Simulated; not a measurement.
System: LaFeO3, space group Pm-3m (No. 221), 5 atoms in the cell, a structure borrowed from another compound.

Space group Pm-3m (No. 221). a = 4.010 Å, b = 4.010 Å, c = 4.010 Å, α = 90.00°, β = 90.00°, γ = 90.00°
```tsv
atom	site	symmetry	x	y	z
Fe	1a	m-3m	0.0000	0.0000	0.0000
O	3d	4/mm.m	0.5000	0.0000	0.0000
La	1b	m-3m	0.5000	0.5000	0.5000
```

Level of theory: DFT with LDA, PAW plane waves, Ueff = 6.76 eV on Fe d, spin-polarised, 6×6×6 k mesh, 420 eV cutoff.

Predict the main features of the density of states.

It is a metal. The density of states at the Fermi level isn't well fixed here: it changes fast, and within 0.3 eV it runs from 0.57 to 1.7 per eV and cell. By projected weight, the states within 0.3 eV of the Fermi level are O 2p (70 %) and Fe 3d (25 %). The two spin channels differ: the cell has a net moment of 3.0 μB, with spin up in the majority.

This magnetic state lies 53 meV an atom above the lowest one found. The structure was built from a prototype or by substitution, so it need not be a known phase. The cell is at −19 GPa in this functional.

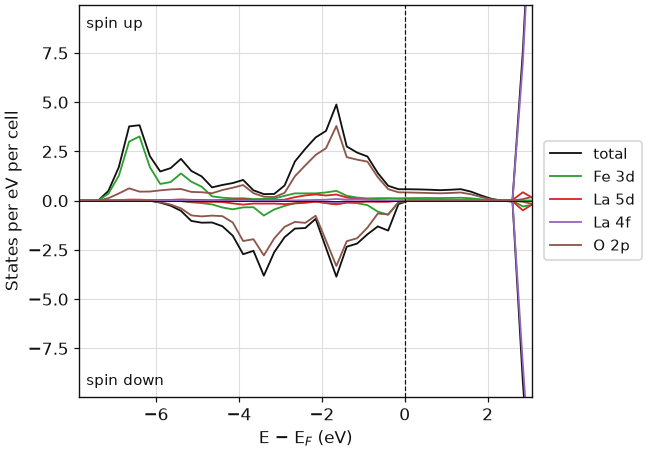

Density of states. Energies are counted from the Fermi level. The partial curves are projected on Löwdin-orthogonalised atomic shells. Spin-down states are drawn negative.

Cost: the run behind this (5 atoms in its input) took 4.6 min of wall time on one thread (processor not recorded). The program was a development build.
